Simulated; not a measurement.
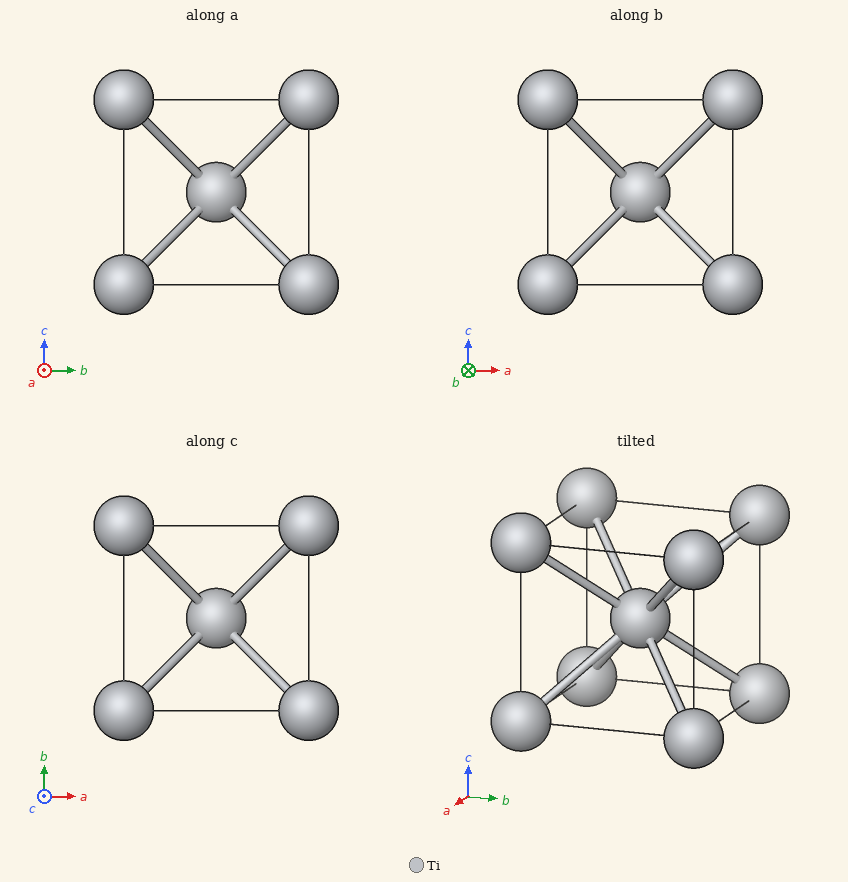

The crystal in a ball-and-stick representation, seen along the a axis, along the b axis, along the c axis and slightly off an axis. The parallelepiped is the conventional unit cell.

Lattice parameters: a = 3.281 Å, b = 3.281 Å, c = 3.281 Å, α = 90.00°, β = 90.00°, γ = 90.00°.

**From the views, write a table of Wyckoff sites.**

Space group Im-3m (No. 229).
```tsv
atom	site	x	y	z
Ti	2a	0.0000	0.0000	0.0000
```

Starting structure: a structure type filled with this element by a generator (whether the element takes this form wasn't checked). Earlier steps of the study may have refined or changed the cell and positions. It went into a calculation with the program.

Cost: the PBE single point behind this needed 0.23 s (wall time) on 4 threads (processor not recorded). The program was a development build.
